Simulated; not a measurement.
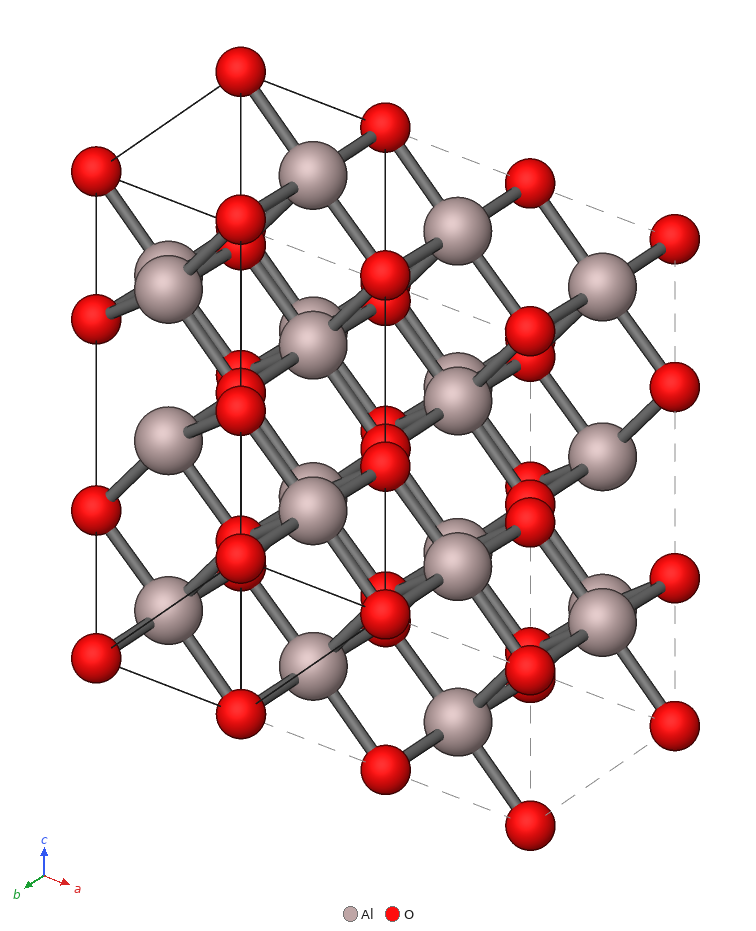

View from a general direction, drawn as a ball-and-stick model. A block of 3×1×1 cells is shown, with one conventional unit cell in solid outline.

Al2O3, space group Immm (No. 71), a = 2.80 Å, b = 3.74 Å, c = 8.80 Å, α = 90.00°, β = 90.00°, γ = 90.00°.

Computed with DFT PBE, scalar-relativistic, plane waves, PAW. Settings: E_cut = 420 eV, k-points about 0.28 Å⁻¹ apart, Gaussian smearing of 0.02 eV, no spin polarisation.

> What does the calculation say: metal or gapped?

An insulator at this level, with a gap of 5.20 eV on the k-mesh (the true edges may lie between mesh points, so the gap can be somewhat smaller).

The model was built from a structure type filled with these elements by a generator (whether the compound takes this form wasn't checked). This is the structure after a relaxation with DFT PBE, scalar-relativistic, plane waves, PAW.

Time and hardware: the PBE cell relaxation behind this (5 atoms in its input) took 24 s on one thread of AMD EPYC 7B13 (Zen 3), with a peak memory of 0.46 GiB. The host was shared, and the program was a development build.
